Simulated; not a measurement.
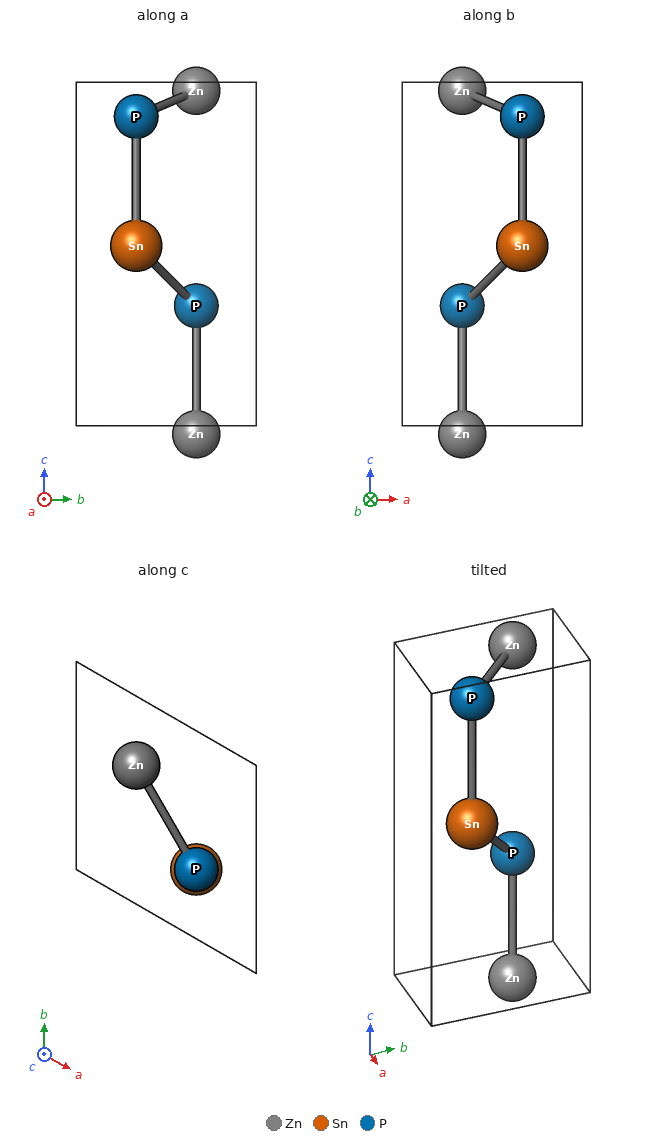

This ball-and-stick model is shown along the a axis, along the b axis, along the c axis and slightly off an axis. The lines enclose the conventional unit cell; boundary atoms appear with their images.

Lattice parameters: a = 3.909 Å, b = 3.909 Å, c = 6.454 Å, α = 90.00°, β = 90.00°, γ = 120.00°.

Q: Write down what is shown as a table of Wyckoff sites, with free fractional coordinates to two decimals.

A: Space group P3m1 (No. 156).
| atom | site | x | y | z |
| --- | --- | --- | --- | --- |
| Zn | 1b | 0.3333 | 0.6667 | 0.98 |
| Sn | 1c | 0.6667 | 0.3333 | 0.52 |
| P | 1b | 0.3333 | 0.6667 | 0.35 |
| P | 1c | 0.6667 | 0.3333 | 0.90 |

Provenance: a structure type filled with these elements by a generator (whether the compound takes this form wasn't checked). The cell was then strained or its atoms displaced on purpose. The program was used for an electronic-structure calculation on it.

At this level of theory the cell isn't at rest (compressed, at 7 GPa), so its distances can differ from those at equilibrium, the more so the softer the solid.

Timing: the PBE single point behind this (4 atoms in its input) needed 7.5 s (wall time) on 2 threads (processor not recorded). The program was a development build.
